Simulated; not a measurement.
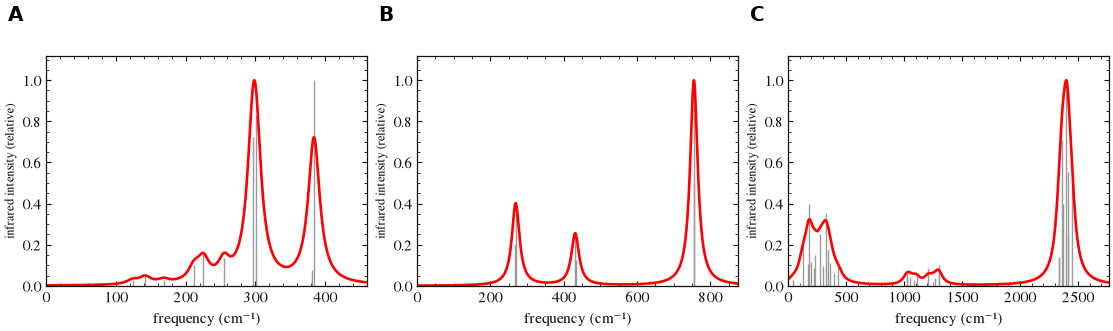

Each panel shows the infrared spectrum of the zone-centre phonons for one of these solids: LiAlF₄, P6_3mc (No. 186), 23.3 Å³/atom; LiBH₄, P1 (No. 1), 8.7 Å³/atom; LiCl, I-42m (No. 121), 27.6 Å³/atom.

Computed with an electronic-structure code: infrared-active and silent optical phonons at the zone centre of an insulator with atoms at rest in the given cell, intensity summed over the level, zero macroscopic field, imaginary frequencies are negative; PAW. Level: PBE, no spin polarisation.

**Which panel belongs to which solid?**

A is LiCl (strongest line at 384.2, highest clear line at 384.2 cm⁻¹); B is LiAlF₄ (strongest line at 755.2, highest clear line at 755.2 cm⁻¹); C is LiBH₄ (strongest line at 2399.0, highest clear line at 2445.2 cm⁻¹).

Timing: 3 timed runs behind this (PBE phonon) took 5.8 to 35 min of wall time each, on one thread of Arm Neoverse N1 or Arm Neoverse V1. The hosts were shared, so the times are rough. The program was a development build.
